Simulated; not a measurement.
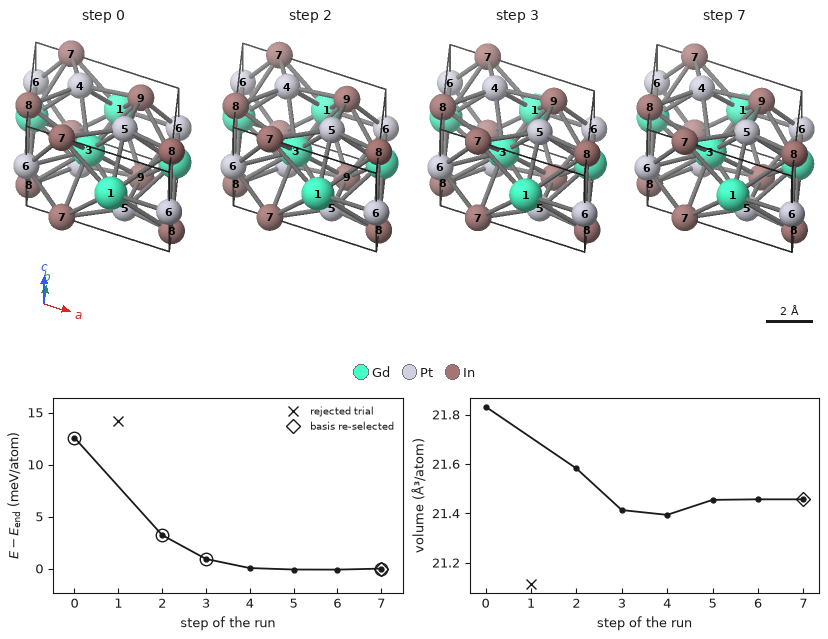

Frames of a relaxation of solid GdInPt (a generated structure, set up in P-62m), marked on the history of the run. The picture is a ball-and-stick view of the cell of the calculation, seen from a free direction.

These are results of DFT PBEsol, scalar-relativistic, plane waves, PAW, not measurements. (plane-wave cutoff 420 eV; k-point mesh 6 × 6 × 8; occupations gaussian; smearing width 0.05 eV; collinear spin; cell and atoms relaxed; force threshold 0.005 eV/Å; at most 80 steps)

**What happens along the run?**

The largest moves relative to the cell, 0.086 Å, are those of In atoms. By element the largest moves are In 0.086 Å, Gd 0.005 Å. Pt stays in place. Cell: a = b 7.515 → 7.610 Å (+1.3 %), c 4.018 → 3.851 Å (−4.2 %). Volume −1.7 %. Some distances before and after: Gd–In 3.274 → 3.185 Å, Gd–Pt 3.066 → 3.099 Å, Gd–Pt 3.036 → 3.005 Å, In–Pt 2.880 → 2.860 Å. The space group stays P-62m (No. 189). Over 5 accepted moves (7 points after the start) the energy falls by 12.6 meV per atom. The largest force component goes from 0.55 to 0.0017 eV/Å. The pressure goes from −1.21 to 0.00 GPa. The line search rejected the trial step at point 1 of the run, counted from 0. The SCF was repeated once at an unchanged geometry on a basis and grid sized afresh for the cell, which shifted the energy by 0.1 meV per atom at most. Cost: 4 min on 8 threads of Arm Neoverse V2, with other jobs on the host, peak memory 1.8 GiB. From step 0 to 2: In atoms move most (0.06 Å), volume −1.1 %, energy −9.3 meV per atom. From step 2 to 3: In atoms move most (0.05 Å), volume −0.8 %, energy −2.3 meV per atom. From step 3 to 7: In atoms move most (0.02 Å), volume +0.2 %, energy −0.9 meV per atom.
